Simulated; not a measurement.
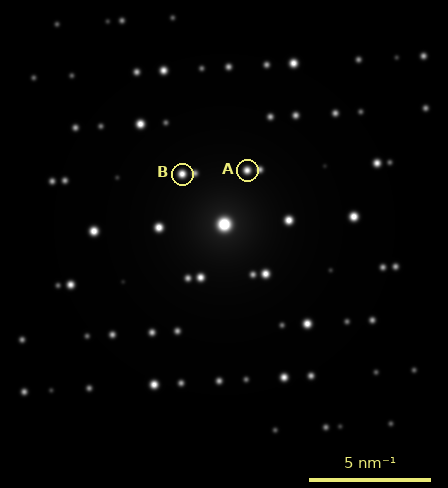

Kinematic zone-axis pattern, calculated for 300 keV electrons with B = 0.3 Å². Two individuals of a reflection twin are superposed (a geometric construction: whether this twin forms is not tested; the second individual is smaller and so fainter). Crystal: BaTe, space group P6_3/mmc (No. 194), a = 4.777 Å, c = 8.402 Å (hexagonal axes), zone axis [101]. Structure: coordinates from a relaxation at fixed volume with the program, DFT PBEsol, scalar-relativistic, plane waves, PAW; the starting structure was generated, so it need not be a known form of this composition.

In the first individual spot A is 0 -1 0 and spot B is 1 -1 -1.

### Find the twin plane.

(10-1). The spot positions of the combined pattern are mirror-symmetric about the row through 1 0 -1 (d = 3.711 Å), which both individuals share, while a single individual has only symmetry 2mm without that mirror line. Friedel's law adds a mirror line at right angles, along which no low-index reflection lies.

### Which other reflections coincide?

Within the frame only the reflections of the common row coincide.

Run time: the PBEsol fixed-volume relaxation behind this (4 atoms in its input) took 9.8 s (wall time) on 4 threads (processor not recorded). The program was a development build.
